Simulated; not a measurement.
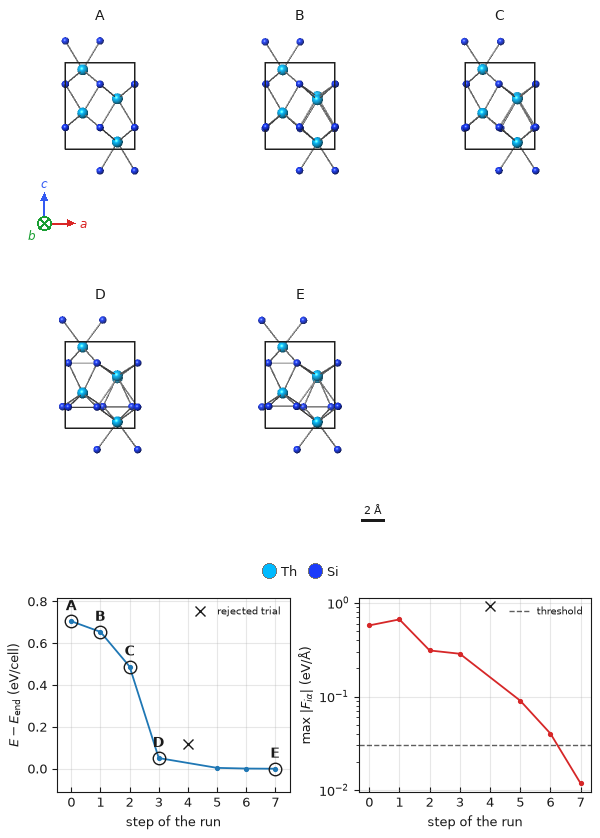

Frames of a relaxation of a defect cell of composition Th7Si8 (coarse preliminary run), marked on the history of the run. Style: ball-and-stick. Shown: the cell of the calculation, along the b axis.

Case: one Th removed, atoms relaxed.

Theory: DFT PBE, scalar-relativistic, plane waves, PAW.

The input:
```yaml
crystal:
  lattice:
    - [6.1996653609, 0.0, 0.0]
    - [0.0, 8.9239273208, 0.0]
    - [0.0, 0.0, 7.7464962373]
  atoms:
    - { symbol: Th, position: [0.75, 0.125, 0.082924819] }
    - { symbol: Th, position: [0.25, 0.125, 0.417075181] }
    - { symbol: Th, position: [0.25, 0.375, 0.917075181] }
    - { symbol: Th, position: [0.75, 0.375, 0.582924819] }
    - { symbol: Si, position: [1.0, 0.125, 0.75] }
    - { symbol: Si, position: [0.5, 0.125, 0.75] }
    - { symbol: Si, position: [1.0, 0.375, 0.25] }
    - { symbol: Si, position: [0.5, 0.375, 0.25] }
    - { symbol: Th, position: [0.75, 0.625, 0.082924819] }
    - { symbol: Th, position: [0.25, 0.625, 0.417075181] }
    - { symbol: Th, position: [0.75, 0.875, 0.582924819] }
    - { symbol: Si, position: [1.0, 0.625, 0.75] }
    - { symbol: Si, position: [0.5, 0.625, 0.75] }
    - { symbol: Si, position: [1.0, 0.875, 0.25] }
    - { symbol: Si, position: [0.5, 0.875, 0.25] }
basis:
  ecutwfc: 420
  ecutrho_ratio: 4
kpoints:
  mp_grid: { grid: [3, 2, 2] }
hamiltonian:
  xc: pbe
scf:
  occupations: { method: gaussian, width: 0.05 }
output:
  forces: true
  stress: true
  eigenvalues: true
relax:
  f_tol: 0.03
  max_steps: 30
```

Launched with:
```bash
dft run input.yaml --threads 8 --pin off --max-ram 12288MiB --backend cpu --events-out ev --progress --plain --runs-dir out
```

Q: What happens along the run?

A: The largest moves, 0.31 Å, are those of Si7 and Si8. Si7 goes roughly along −a. Largest moves by element: Si 0.31 Å, Th 0.23 Å. The cell doesn't change. Near-neighbour distances that change, for instance: Si7–Si8 3.100 → 3.722 Å, Si7–Si8 (another image) 3.100 → 2.478 Å, Si14–Si15 3.100 → 2.494 Å, Si14–Si15 (another image) 3.100 → 3.705 Å. Among the angles between lasting bonds that change: Th1–Si8–Th10 180.0° → 165.6°, Si7–Th10–Si8 62.0° → 76.3°, Th2–Si14–Th10 95.7° → 109.5°. After 6 accepted moves (7 points after the start) the energy has fallen by 0.705 eV per cell of the calculation. The largest force component goes from 0.57 to 0.012 eV/Å. The line search rejected the trial step at point 4 of the run, counted from 0. The run took of the order of 5 core-minutes on a shared host. From step 0 to 1: Th11 moves most (0.19 Å), energy −50.8 meV per cell of the calculation. From step 1 to 2: Th atoms move most (0.08 Å), energy −0.166 eV per cell of the calculation. From step 2 to 3: Th and Si atoms move most (0.20 Å), energy −0.437 eV per cell of the calculation. From step 3 to 7: Th atoms move most (0.08 Å), energy −51.0 meV per cell of the calculation.

Limits of the set-up: the k-point mesh is coarse for a cell with partly filled bands; the periodic images lie only 6.2 Å apart, so the values are limited by the cell's size.
